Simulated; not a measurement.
**Run report: AlP, geometry relaxation (part 1 of 2)**

- system: AlP (P6₃mc, 4 atoms in the cell)
- method: DFT, PBE, PAW with the program's default frozen-core files, scalar-relativistic, no spin polarisation

The structure was built on a prototype by a generator; it need not be a known phase. Its volume is 0.77 times that of the source entry. It belongs to a series of runs on one base structure; here: wurtzite relaxed under pressure, PAW files. Figures and captions count atoms from 1; the log counts them from 0 in places.

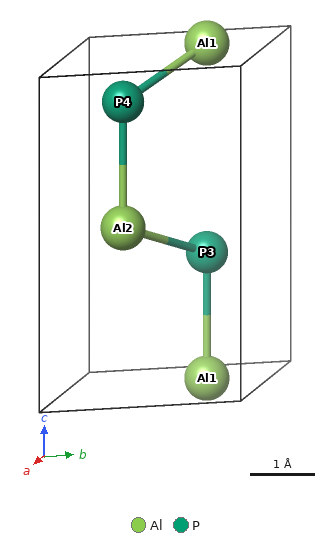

Fig. 1: The starting structure (ball-and-stick view of the cell of the calculation, seen slightly off an axis; atoms are numbered from 1 in the order of the input).

### Input file
```yaml
crystal:
  lattice:
    - [3.2822319433, 0.0, 0.0]
    - [-1.6411159717, 2.842496244, 0.0]
    - [0.0, 0.0, 5.3500380676]
  atoms:
    - { symbol: Al, position: [0.3333333333, 0.6666666667, 0.0] }
    - { symbol: Al, position: [0.6666666667, 0.3333333333, 0.5] }
    - { symbol: P, position: [0.3333333333, 0.6666666667, 0.376] }
    - { symbol: P, position: [0.6666666667, 0.3333333333, 0.876] }
kpoints:
  mp_grid: { grid: [11, 11, 6] }
scf:
  occupations: { method: fermi_dirac, width: 0.08 }
hamiltonian:
  xc: pbe
  pseudopotentials: { kind: paw }
output:
  forces: true
  stress: true
  eigenvalues: true
relax:
  f_tol: 0.005
  max_steps: 40
  cell: { p_target: 76.0, stress_tol: 0.038 }
```

Command:
```bash
dft run input.yaml --threads 1 --pin off --max-ram 3584MiB --backend cpu --events-out ev --progress --plain --runs-dir out
```

### Log
```
Engine: dft, x86_64-unknown-linux-gnu
Pseudopotentials: kind: paw
Pseudopotential: Al, paw, valence charge 3, recommended cutoff 420 eV (normal), Al.paw
Pseudopotential: P, paw, valence charge 5, recommended cutoff 420 eV (normal), P.paw
Functional definition: PBE
  parameter kappa = 0.804
  parameter beta = 0.06672455060314922
  exchange = pbe_x(kappa = kappa, mu = beta*pi^2/3)
  correlation = pbe_c(beta = beta)
Crystal: 4 atoms, lattice volume = 49.914 Å³
Basis set: ecut = 420 eV, 989 PW (Γ), exchange–correlation on 48×48×72 points (8 copies of the dense FFT grid, shifted against one another)
Bands: 12, of which v1, the nominal top of the filled ones, is band 8 counted from 1 (7 counted from 0)
Symmetry: 12 space group operations
Space group: P63mc (ITA 186), of the structure as read, at distance tolerance 3.7e-5 Å
k-points: 64 of 726 (time reversal used)
Non-local potential: Al, projectors of the file, l = 0: 2, l = 1: 2, l = 2: 1
Non-local potential: P, projectors of the file, l = 0: 2, l = 1: 2, l = 2: 2
PAW form: soft (Blöchl's): semilocal exchange-correlation on the pseudo side does not see the compensation charge
PAW one-centre angular grid: Al, 110 points (default); XC on 64 Gauss nodes
PAW one-centre angular grid: P, 110 points (default); XC on 64 Gauss nodes
Initial density: superposition of atomic densities (neutral atoms: chi_scale 0, normalization atom), corrected by the library's trained network
Initial wavefunctions: pseudopotential atomic-orbital guess
Functional: x = pbe(κ = 0.804, μ = 0.2195149727645171), c = pbe(β = 0.06672455060314922)
SCF iter   1: F=—  HF=-2580.777134 eV  |F-HF|=—  |Δ(HF+E_count)|=         —  Δρ=2.32e-3  dr2=2.14e-3  ethr=1.77e-3  ⟨swp⟩=7.0  Hψ=6196  notcnv=0
preconditioner: auto → none  [insulator: Δε(μ)=0.563 eV  Ē_g=10.186 eV  σ=0.080 eV  W_gap=0.94  n_scr=8 (ndim 8)  ℏωp=21.0 eV  f_vac=0.000  D(μ)=0.01/eV (n_scr^D=0)  ε∞_Penn≈5.3]
SCF iter   2: F=—  HF=-2580.776897 eV  |F-HF|=—  |Δ(HF+E_count)|=   2.38e-4  Δρ=9.41e-4  dr2=2.02e-4  ethr=1.34e-5  ⟨swp⟩=2.3  Hψ=1769  notcnv=0
SCF iter   3: F=—  HF=-2580.777033 eV  |F-HF|=—  |Δ(HF+E_count)|=   1.37e-4  Δρ=2.52e-4  dr2=9.64e-6  ethr=1.26e-6  ⟨swp⟩=2.8  Hψ=1311  notcnv=0
SCF iter   4: F=—  HF=-2580.777298 eV  |F-HF|=—  |Δ(HF+E_count)|=   2.65e-4  Δρ=4.91e-5  dr2=4.39e-7  ethr=6.02e-8  ⟨swp⟩=2.1  Hψ=1250  notcnv=0
iter 5 did not close the SCF: its close was put off for the readings that it lacked (scf_convergence_deferred on its scf_iter line)
SCF iter   5: F=-2580.777299 eV  HF=-2580.777299 eV  |F-HF|=1.34e-9  |Δ(HF+E_count)|=   9.30e-7  Δρ=3.88e-6  dr2=5.28e-9  ethr=2.74e-9  ⟨swp⟩=2.0  Hψ=1258  notcnv=0
SCF iter   6: F=-2580.777299 eV  HF=-2580.777299 eV  |F-HF|=2.76e-10  |Δ(HF+E_count)|=   2.40e-9  Δρ=1.10e-6  dr2=3.92e-10  ethr=3.30e-11  ⟨swp⟩=2.9  Hψ=3717  notcnv=0
SCF 1 converged in 6 iterations: F = -2580.777299 eV  dr2 = 3.92e-10
  greatest PAW one-centre occupation: 0.821 electrons in one spin orbital (limit 2), on the P atom at site 3 (counted from 0), in its partial waves of l = 0
relax step   1: F+E_penalty+E_count = -2580.77729932 eV  Δ(F+E_penalty+E_count) = +0.000e0 eV  max|allowed force component| = 3.992e-2 eV/Å  Δτ_max = 0.0000 Å  P = +117.261 GPa  Ω = 49.914 Å³  (6 SCF iters, dr2 threshold 1.00e-7 eV, accepted)
Crystal: 4 atoms, lattice volume = 57.118 Å³
Basis set: ecut = 420 eV, 1099 PW (Γ), exchange–correlation on 48×48×72 points (8 copies of the dense FFT grid, shifted against one another)
Initial density: handed on by an earlier stage of this run
Initial wavefunctions: those handed on with the density
iter 1 solved again at ethr=6.45e-4 eV; its pass at ethr=3.10e-3 eV (dr2=1.03e-1 eV) is discarded
SCF iter   1: F=—  HF=-2584.860258 eV  |F-HF|=—  |Δ(HF+E_count)|=         —  Δρ=1.15e-2  dr2=1.03e-1  ethr=6.45e-4  ⟨swp⟩=1.7  Hψ=6443  notcnv=0
preconditioner: auto → none  [insulator: Δε(μ)=1.023 eV  Ē_g=9.684 eV  σ=0.080 eV  W_gap=1.00  n_scr=8 (ndim 8)  ℏωp=19.7 eV  f_vac=0.000  D(μ)=0.00/eV (n_scr^D=0)  ε∞_Penn≈5.1]
SCF iter   2: F=—  HF=-2584.822967 eV  |F-HF|=—  |Δ(HF+E_count)|=   3.73e-2  Δρ=3.95e-3  dr2=8.22e-3  ethr=6.42e-4  ⟨swp⟩=3.1  Hψ=1539  notcnv=0
SCF iter   3: F=—  HF=-2584.820202 eV  |F-HF|=—  |Δ(HF+E_count)|=   2.77e-3  Δρ=9.73e-4  dr2=3.96e-4  ethr=5.14e-5  ⟨swp⟩=2.0  Hψ=1282  notcnv=0
SCF iter   4: F=—  HF=-2584.820602 eV  |F-HF|=—  |Δ(HF+E_count)|=   4.01e-4  Δρ=1.29e-4  dr2=5.87e-6  ethr=2.47e-6  ⟨swp⟩=2.8  Hψ=1376  notcnv=0
SCF iter   5: F=-2584.820610 eV  HF=-2584.820609 eV  |F-HF|=1.47e-7  |Δ(HF+E_count)|=   7.11e-6  Δρ=1.76e-5  dr2=1.50e-7  ethr=2.50e-9  ⟨swp⟩=8.0  Hψ=4751  notcnv=0
SCF 2 converged in 5 iterations: F = -2584.820610 eV  dr2 = 1.50e-7
  greatest PAW one-centre occupation: 0.805 electrons in one spin orbital (limit 2), on the P atom at site 3 (counted from 0), in its partial waves of l = 0
relax step   2: F+E_penalty+E_count = -2584.82060957 eV  Δ(F+E_penalty+E_count) = -4.043e0 eV  max|allowed force component| = 7.651e-2 eV/Å  Δτ_max = 0.0016 Å  P = +66.910 GPa  Ω = 57.118 Å³  energy of the carried Pulay correction = -2.885e-3 eV  (5 SCF iters, dr2 threshold 4.00e-7 eV, accepted)
Crystal: 4 atoms, lattice volume = 55.670 Å³
iter 1 solved again at ethr=2.08e-5 eV; its pass at ethr=3.10e-3 eV (dr2=3.32e-3 eV) is discarded
SCF iter   1: F=—  HF=-2584.182958 eV  |F-HF|=—  |Δ(HF+E_count)|=         —  Δρ=2.14e-3  dr2=3.39e-3  ethr=2.08e-5  ⟨swp⟩=2.0  Hψ=6214  notcnv=0
preconditioner: auto → none  [insulator: Δε(μ)=1.001 eV  Ē_g=9.827 eV  σ=0.080 eV  W_gap=1.00  n_scr=8 (ndim 8)  ℏωp=19.9 eV  f_vac=0.000  D(μ)=0.00/eV (n_scr^D=0)  ε∞_Penn≈5.1]
SCF iter   2: F=—  HF=-2584.181545 eV  |F-HF|=—  |Δ(HF+E_count)|=   1.41e-3  Δρ=7.21e-4  dr2=2.60e-4  ethr=2.08e-5  ⟨swp⟩=2.3  Hψ=1296  notcnv=0
SCF iter   3: F=—  HF=-2584.181749 eV  |F-HF|=—  |Δ(HF+E_count)|=   2.03e-4  Δρ=1.70e-4  dr2=1.09e-5  ethr=1.63e-6  ⟨swp⟩=2.3  Hψ=1290  notcnv=0
SCF iter   4: F=-2584.181749 eV  HF=-2584.181749 eV  |F-HF|=1.33e-7  |Δ(HF+E_count)|=   4.22e-7  Δρ=2.41e-5  dr2=1.89e-7  ethr=2.50e-9  ⟨swp⟩=4.7  Hψ=4758  notcnv=0
SCF 3 converged in 4 iterations: F = -2584.181749 eV  dr2 = 1.89e-7
  greatest PAW one-centre occupation: 0.808 electrons in one spin orbital (limit 2), on the P atom at site 3 (counted from 0), in its partial waves of l = 0
relax step   3: F+E_penalty+E_count = -2584.18174865 eV  Δ(F+E_penalty+E_count) = +6.389e-1 eV  max|allowed force component| = 9.858e-2 eV/Å  Δτ_max = 0.0039 Å  P = +75.084 GPa  Ω = 55.670 Å³  energy of the carried Pulay correction = -2.336e-3 eV  (4 SCF iters, dr2 threshold 4.00e-7 eV, accepted)
Crystal: 4 atoms, lattice volume = 55.475 Å³
iter 1 solved again at ethr=1.44e-6 eV; its pass at ethr=3.10e-3 eV (dr2=2.31e-4 eV) is discarded
SCF iter   1: F=—  HF=-2584.092076 eV  |F-HF|=—  |Δ(HF+E_count)|=         —  Δρ=7.49e-4  dr2=3.26e-4  ethr=1.44e-6  ⟨swp⟩=2.5  Hψ=6273  notcnv=0
preconditioner: auto → none  [insulator: Δε(μ)=0.894 eV  Ē_g=9.828 eV  σ=0.080 eV  W_gap=0.99  n_scr=8 (ndim 8)  ℏωp=19.9 eV  f_vac=0.000  D(μ)=0.00/eV (n_scr^D=0)  ε∞_Penn≈5.1]
SCF iter   2: F=—  HF=-2584.092307 eV  |F-HF|=—  |Δ(HF+E_count)|=   2.31e-4  Δρ=3.24e-4  dr2=4.26e-5  ethr=1.44e-6  ⟨swp⟩=2.4  Hψ=1294  notcnv=0
SCF iter   3: F=—  HF=-2584.092305 eV  |F-HF|=—  |Δ(HF+E_count)|=   1.75e-6  Δρ=6.17e-5  dr2=1.05e-6  ethr=2.66e-7  ⟨swp⟩=2.3  Hψ=1287  notcnv=0
SCF iter   4: F=-2584.092305 eV  HF=-2584.092305 eV  |F-HF|=5.22e-10  |Δ(HF+E_count)|=   3.50e-7  Δρ=7.65e-6  dr2=2.45e-8  ethr=2.50e-9  ⟨swp⟩=6.4  Hψ=4203  notcnv=0
SCF 4 converged in 4 iterations: F = -2584.092305 eV  dr2 = 2.45e-8
  greatest PAW one-centre occupation: 0.808 electrons in one spin orbital (limit 2), on the P atom at site 2 (counted from 0), in its partial waves of l = 0
relax step   4: F+E_penalty+E_count = -2584.09230518 eV  Δ(F+E_penalty+E_count) = +8.944e-2 eV  max|allowed force component| = 1.036e-1 eV/Å  Δτ_max = 0.0056 Å  P = +76.197 GPa  Ω = 55.475 Å³  energy of the carried Pulay correction = -2.261e-3 eV  (4 SCF iters, dr2 threshold 4.00e-7 eV, accepted)
Crystal: 4 atoms, lattice volume = 55.205 Å³
iter 1 solved again at ethr=2.64e-5 eV; its pass at ethr=3.10e-3 eV (dr2=4.22e-3 eV) is discarded
SCF iter   1: F=—  HF=-2583.971018 eV  |F-HF|=—  |Δ(HF+E_count)|=         —  Δρ=2.80e-3  dr2=4.34e-3  ethr=2.64e-5  ⟨swp⟩=1.7  Hψ=6474  notcnv=0
preconditioner: auto → none  [insulator: Δε(μ)=0.576 eV  Ē_g=9.826 eV  σ=0.080 eV  W_gap=0.95  n_scr=10 (ndim 8)  ℏωp=20.0 eV  f_vac=0.000  D(μ)=0.01/eV (n_scr^D=0)  ε∞_Penn≈5.1]
SCF iter   2: F=—  HF=-2583.970107 eV  |F-HF|=—  |Δ(HF+E_count)|=   9.11e-4  Δρ=1.25e-3  dr2=6.19e-4  ethr=2.64e-5  ⟨swp⟩=2.1  Hψ=1167  notcnv=0
SCF iter   3: F=—  HF=-2583.970110 eV  |F-HF|=—  |Δ(HF+E_count)|=   3.44e-6  Δρ=2.20e-4  dr2=1.24e-5  ethr=3.87e-6  ⟨swp⟩=2.1  Hψ=1254  notcnv=0
SCF iter   4: F=—  HF=-2583.970391 eV  |F-HF|=—  |Δ(HF+E_count)|=   2.81e-4  Δρ=2.71e-5  dr2=4.73e-7  ethr=7.76e-8  ⟨swp⟩=2.5  Hψ=1305  notcnv=0
SCF iter   5: F=-2583.970391 eV  HF=-2583.970391 eV  |F-HF|=3.76e-9  |Δ(HF+E_count)|=   1.26e-7  Δρ=4.16e-6  dr2=3.84e-9  ethr=2.50e-9  ⟨swp⟩=5.9  Hψ=4009  notcnv=0
SCF 5 converged in 5 iterations: F = -2583.970391 eV  dr2 = 3.84e-9
  greatest PAW one-centre occupation: 0.809 electrons in one spin orbital (limit 2), on the P atom at site 3 (counted from 0), in its partial waves of l = 0
relax step   5: F+E_penalty+E_count = -2583.97039121 eV  Δ(F+E_penalty+E_count) = +1.219e-1 eV  max|allowed force component| = 4.309e-2 eV/Å  Δτ_max = 0.0227 Å  P = +77.269 GPa  Ω = 55.205 Å³  energy of the carried Pulay correction = -2.157e-3 eV  (5 SCF iters, dr2 threshold 4.00e-7 eV, accepted)
Crystal: 4 atoms, lattice volume = 55.388 Å³
Basis set: ecut = 420 eV, 1123 PW (Γ), exchange–correlation on 48×48×72 points (8 copies of the dense FFT grid, shifted against one another)
iter 1 solved again at ethr=1.61e-6 eV; its pass at ethr=3.10e-3 eV (dr2=2.58e-4 eV) is discarded
SCF iter   1: F=—  HF=-2584.058074 eV  |F-HF|=—  |Δ(HF+E_count)|=         —  Δρ=7.82e-4  dr2=3.32e-4  ethr=1.61e-6  ⟨swp⟩=3.0  Hψ=6387  notcnv=0
preconditioner: auto → none  [insulator: Δε(μ)=0.478 eV  Ē_g=9.803 eV  σ=0.080 eV  W_gap=0.90  n_scr=10 (ndim 8)  ℏωp=20.0 eV  f_vac=0.000  D(μ)=0.02/eV (n_scr^D=0)  ε∞_Penn≈5.1]
SCF iter   2: F=—  HF=-2584.058271 eV  |F-HF|=—  |Δ(HF+E_count)|=   1.97e-4  Δρ=3.44e-4  dr2=4.47e-5  ethr=1.61e-6  ⟨swp⟩=2.1  Hψ=1287  notcnv=0
SCF iter   3: F=—  HF=-2584.058269 eV  |F-HF|=—  |Δ(HF+E_count)|=   1.95e-6  Δρ=6.25e-5  dr2=1.10e-6  ethr=2.80e-7  ⟨swp⟩=2.2  Hψ=1274  notcnv=0
SCF iter   4: F=-2584.058270 eV  HF=-2584.058270 eV  |F-HF|=9.70e-9  |Δ(HF+E_count)|=   2.95e-7  Δρ=7.25e-6  dr2=2.70e-8  ethr=2.50e-9  ⟨swp⟩=6.1  Hψ=4084  notcnv=0
SCF 6 converged in 4 iterations: F = -2584.058270 eV  dr2 = 2.70e-8
relax step   6: F+E_penalty+E_count = -2584.05826957 eV  Δ(F+E_penalty+E_count) = -8.788e-2 eV  max|allowed force component| = 1.725e-2 eV/Å  Δτ_max = 0.0059 Å  P = +75.922 GPa  Ω = 55.388 Å³  energy of the carried Pulay correction = -2.228e-3 eV  (4 SCF iters, dr2 threshold 4.00e-7 eV, accepted)
Crystal: 4 atoms, lattice volume = 55.380 Å³
iter 1 solved again at ethr=1.87e-8 eV; its pass at ethr=3.10e-3 eV (dr2=3.00e-6 eV) is discarded
SCF iter   1: F=—  HF=-2584.054099 eV  |F-HF|=—  |Δ(HF+E_count)|=         —  Δρ=8.47e-5  dr2=3.46e-6  ethr=1.87e-8  ⟨swp⟩=3.0  Hψ=5959  notcnv=0
preconditioner: auto → none  [insulator: Δε(μ)=0.487 eV  Ē_g=9.806 eV  σ=0.080 eV  W_gap=0.91  n_scr=10 (ndim 8)  ℏωp=20.0 eV  f_vac=0.000  D(μ)=0.02/eV (n_scr^D=0)  ε∞_Penn≈5.1]
SCF iter   2: F=—  HF=-2584.054376 eV  |F-HF|=—  |Δ(HF+E_count)|=   2.77e-4  Δρ=3.47e-5  dr2=4.02e-7  ethr=1.87e-8  ⟨swp⟩=2.1  Hψ=1247  notcnv=0
SCF iter   3: F=-2584.054376 eV  HF=-2584.054376 eV  |F-HF|=1.22e-9  |Δ(HF+E_count)|=   1.11e-9  Δρ=8.96e-6  dr2=2.33e-8  ethr=2.71e-10  ⟨swp⟩=4.5  Hψ=4093  notcnv=0
SCF 7 converged in 3 iterations: F = -2584.054376 eV  dr2 = 2.33e-8
relax step   7: F+E_penalty+E_count = -2584.05437568 eV  Δ(F+E_penalty+E_count) = +3.894e-3 eV  max|allowed force component| = 1.318e-3 eV/Å  Δτ_max = 0.0007 Å  P = +75.998 GPa  Ω = 55.380 Å³  energy of the carried Pulay correction = -2.225e-3 eV  (3 SCF iters, dr2 threshold 4.34e-8 eV, accepted)
Basis set: ecut = 420 eV, 1123 PW (Γ), exchange–correlation on 48×48×80 points (8 copies of the dense FFT grid, shifted against one another)
Initial wavefunctions: pseudopotential atomic-orbital guess (no wavefunctions were taken with the density)
iter 1 solved again at ethr=3.46e-8 eV; its pass at ethr=3.10e-3 eV (dr2=5.54e-6 eV) is discarded
SCF iter   1: F=—  HF=-2584.059931 eV  |F-HF|=—  |Δ(HF+E_count)|=         —  Δρ=1.96e-4  dr2=2.10e-6  ethr=3.46e-8  ⟨swp⟩=4.5  Hψ=9089  notcnv=0
preconditioner: auto → none  [insulator: Δε(μ)=0.486 eV  Ē_g=9.806 eV  σ=0.080 eV  W_gap=0.91  n_scr=10 (ndim 8)  ℏωp=20.0 eV  f_vac=0.000  D(μ)=0.02/eV (n_scr^D=0)  ε∞_Penn≈5.1]
SCF iter   2: F=—  HF=-2584.059718 eV  |F-HF|=—  |Δ(HF+E_count)|=   2.13e-4  Δρ=1.00e-4  dr2=5.32e-7  ethr=1.31e-8  ⟨swp⟩=2.1  Hψ=1222  notcnv=0
SCF iter   3: F=—  HF=-2584.059724 eV  |F-HF|=—  |Δ(HF+E_count)|=   5.79e-6  Δρ=6.66e-6  dr2=8.64e-9  ethr=3.32e-9  ⟨swp⟩=2.0  Hψ=1291  notcnv=0
SCF iter   4: F=—  HF=-2584.059724 eV  |F-HF|=—  |Δ(HF+E_count)|=   1.63e-8  Δρ=1.18e-6  dr2=2.17e-10  ethr=5.40e-11  ⟨swp⟩=2.0  Hψ=1285  notcnv=0
SCF iter   5: F=-2584.059724 eV  HF=-2584.059724 eV  |F-HF|=2.55e-11  |Δ(HF+E_count)|=  3.97e-10  Δρ=3.16e-7  dr2=1.53e-11  ethr=1.00e-12  ⟨swp⟩=7.8  Hψ=4611  notcnv=0
SCF 8 converged in 5 iterations: F = -2584.059724 eV  dr2 = 1.53e-11
relax step   8: F+E_penalty+E_count = -2584.05972378 eV  Δ(F+E_penalty+E_count) = -5.348e-3 eV  max|allowed force component| = 6.948e-5 eV/Å  Δτ_max = 0.0000 Å  P = +76.157 GPa  Ω = 55.380 Å³  stress off target by 2.59e-1 GPa  SCF on the basis re-selected at this cell (its energy is not comparable with the rows above)  (5 SCF iters)
basis re-selected at this cell: Δ(F+E_penalty+E_count) = -5.348e-3 eV, ΔP = +0.159 GPa vs the last step (what re-selecting the basis moved, of the pressure what is left beyond the Pulay correction that the steps carried, after the strain that the cell walked since its last selection, with what the two solves' SCF thresholds leave and, on support functions, any second-order correction that the steps lacked; it is no measure of the basis error at this ecutwfc). The dense FFT grid was sized anew with the basis: this SCF ran on 24×24×40 points, the steps before it on 24×24×36, so part of this shift can come from that change (see relax.cell in the input reference). This SCF's stress stands 2.59e-1 GPa from its target on what of the cell is left free (relax.cell.stress_tol is 3.80e-2 GPa) and its largest allowed force component is 6.95e-5 eV/Å (relax.f_tol is 5.00e-3 eV/Å): not within both, so this SCF does not close the relaxation
Crystal: 4 atoms, lattice volume = 55.393 Å³
iter 1 solved again at ethr=1.02e-7 eV; its pass at ethr=3.10e-3 eV (dr2=1.63e-5 eV) is discarded
```

Run time: the run behind this (4 atoms in its input) took 32 s of wall time on one thread of Intel Xeon Platinum 8488C (Sapphire Rapids), with a peak memory of 0.41 GiB. The host was shared with other jobs. The program was a development build.
